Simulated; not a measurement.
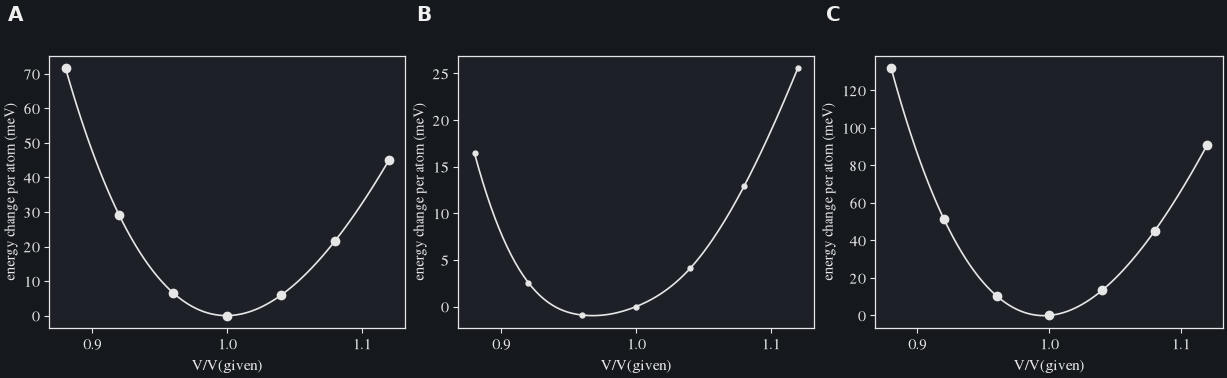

Each panel shows the energy change per atom against V/V(given) for one of these solids: C, P6_3/mmc (No. 194), 13.4 Å³/atom; Cu, Pm-3m (No. 221), 14.8 Å³/atom; Rh, Fd-3m (No. 227), 22.1 Å³/atom.

Calculation: plane-wave DFT, scalar-relativistic PAW made under PBE with cores redone for the functional, no dispersion; the given relaxed cell is scaled uniformly, energy at zero smearing counts from the unscaled cell, pressure at the given Fermi-Dirac smearing is positive in compression. Level: BLYP, no spin polarisation.

### Which panel belongs to which solid?

A is Cu (energy change per atom from 0.00 meV to 71.67 meV, V0 14.8 Å³/atom, B0 84.1 GPa); B is C (energy change per atom from −0.91 meV to 25.58 meV); C is Rh (energy change per atom from 0 meV to 132 meV, V0 22.05 Å³/atom, B0 109 GPa).

Time and hardware: 21 timed runs behind this (BLYP equation of state) took 1.2 to 3.4 s of wall time each (median 2 s), on 2 threads of Arm Neoverse N1 or Arm Neoverse V1. The hosts were shared, so the times are rough. The program was a development build.
